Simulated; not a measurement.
## Electronic structure of WS2 in real space

```cif
data_structure
_symmetry_space_group_name_H-M 'P 1'
_symmetry_Int_Tables_number 1
_cell_length_a 3.2185
_cell_length_b 3.2185
_cell_length_c 12.0204
_cell_angle_alpha 90.000
_cell_angle_beta 90.000
_cell_angle_gamma 120.000
_cell_volume 107.83
loop_
_atom_site_label
_atom_site_type_symbol
_atom_site_fract_x
_atom_site_fract_y
_atom_site_fract_z
_atom_site_occupancy
W1 W 0.33333 0.66667 0.62501 1
W2 W 0.66667 0.33333 0.12501 1
S1 S 0.66667 0.33333 0.75366 1
S2 S 0.33333 0.66667 0.25366 1
S3 S 0.00000 0.00000 0.99633 1
S4 S 0.00000 0.00000 0.49633 1
```

Space group P6₃mc; a cell that goes back to a database of computed crystals (as listed there, or changed since), not necessarily the ambient phase; started from the SnS2-186 prototype, which need not be the ambient phase.

Level of theory: DFT, r2SCAN+rVV10, plane waves, PAW.

The density is the valence pseudo-density of a PAW calculation; it isn't the true density close to the nuclei.

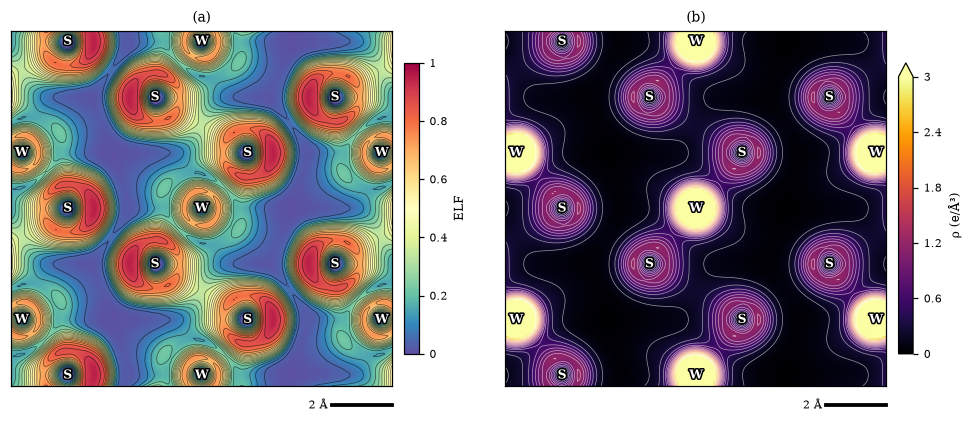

Figure 1. (a) electron localisation function; (b) valence electron density on the (110) plane of the conventional cell.

What do the fields say about this system?

The plane passes through W and S nuclei. W–S (2.42 Å): ρ at the midpoint is about 0.59 e/Å³; the ELF peaks at about 0.85 in the valence shell of S, 0.8 Å from its nucleus, and is about 0.40 at the midpoint. Between the atoms the lowest density in this plane is 0.02 e/Å³. The features right at W lie inside the PAW spheres, where the map follows smoothed inner orbitals and isn't to be read closely.

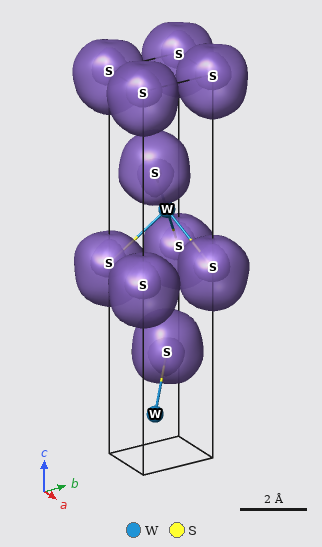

Figure 2. Isosurface of the electron localisation function at 0.7 (purple), seen slightly off an axis. Only the valence region is drawn (cores and ρ < 0.01 e/Å³ removed). Sticks mark near contacts.

Identify the bonds, lone pairs and shells in this picture.

The ELF exceeds this value in four regions wrapped around S (the valence shell of each), counted in one cell of 6 atoms. Regions shared between cells count once.

Time and hardware: the r2SCAN+rVV10 relaxation behind this (6 atoms in its input) took 3.7 min of wall time on 2 threads of Intel Xeon at 2.5 GHz (Skylake/Cascade Lake), with a peak memory of 0.74 GiB. Command: `dft run input.yaml --threads 2 --pin off --max-ram 2211MiB --backend cpu --events-out ev --progress --plain --runs-dir out`. The host was shared with other jobs. The program was a development build.
